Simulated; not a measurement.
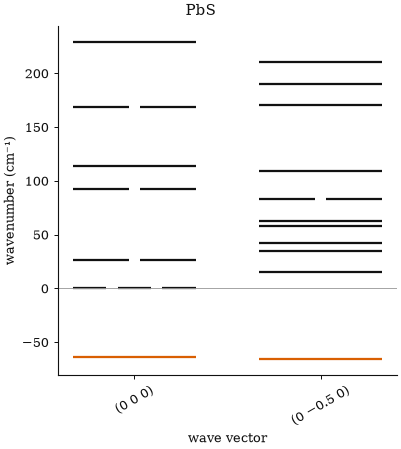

Plotted: phonon frequencies at several wave vectors (in fractions of the reciprocal vectors of the given cell) for PbS, space group P6_3/mmc (No. 194) (cell built by us, not taken from a database). Imaginary frequencies are drawn as negative.

The given structure:
```
CELL_PARAMETERS angstrom
4.15282 0.00000 0.00000
-2.07641 3.59645 0.00000
0.00000 0.00000 7.35903
ATOMIC_POSITIONS crystal
Pb 0.00000 0.00000 0.50000
Pb 0.00000 0.00000 0.00000
S 0.66667 0.33333 0.25000
S 0.33333 0.66667 0.75000
```

Computed with an electronic-structure code: harmonic phonon frequencies at the irreducible points of a q mesh with atoms at rest in the given cell, q in fractions of the reciprocal cell vectors, no long-range term at q = 0, imaginary frequencies are negative, the first points where there are many; plane waves with PAW datasets. Level: PBE, no spin polarisation.

```csv
setting,value
wave cutoff,420 eV
k mesh,12×12×6
occupations,Fermi–Dirac
smearing width,0.15 eV
pressure,0 GPa
phonon method,linear response
q mesh,2×2×1
```

Q: What do the frequencies say about stability?

A: Two modes are imaginary at (0 0 0) and (0 −0.5 0), the softest at 65.9i cm⁻¹, so the structure is dynamically unstable.

Q: Where does the highest mode lie?

A: The highest mode among the wave vectors computed lies at 229.3 cm⁻¹, at (0 0 0).

Note: metal sensitive to the k mesh; vibrations at or below zero.

Run time: the PBE phonon run behind this took 9.6 min of wall time on one thread of Arm Neoverse V2, with a peak memory of 1.6 GiB. The command was `dft run input.yaml --threads 1 --pin off --max-ram 2560MiB --backend cpu --events-out ev --progress --plain --runs-dir out`. The host was shared, and the program was a development build.
